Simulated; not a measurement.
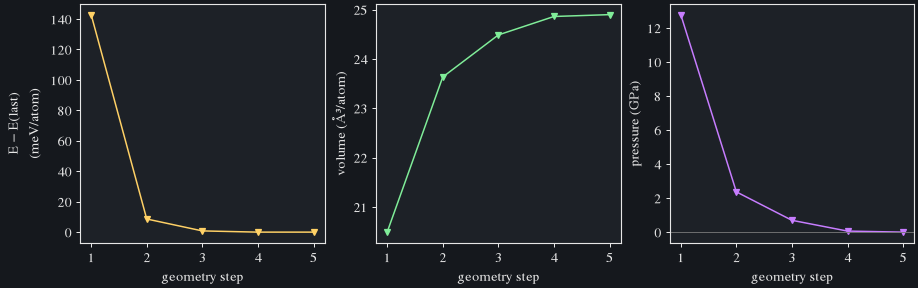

History of a geometry optimisation. AgBr (Fm-3m, 2 atoms in the cell); DFT, PBE, plane waves, PAW; cutoff 420 eV, 8×8×8 k-mesh, Fermi–Dirac smearing of 0.02 eV. Atoms and cell relax. A closing SCF on a freshly chosen basis isn't drawn.

The optimisation met its thresholds at geometry 5, counting the start as the first. The energy fell by about 140 meV/atom from the first step to the last. All forces vanish by symmetry, so only the cell moves. The volume grows from 20.5 to 24.9 Å³ per atom (+22 %), as the pressure goes from 13 GPa to about 0 GPa.

Run time: the PBE relaxation behind this (2 atoms in its input) took 4.2 s (wall time) on 2 threads (processor not recorded). The program was a development build.
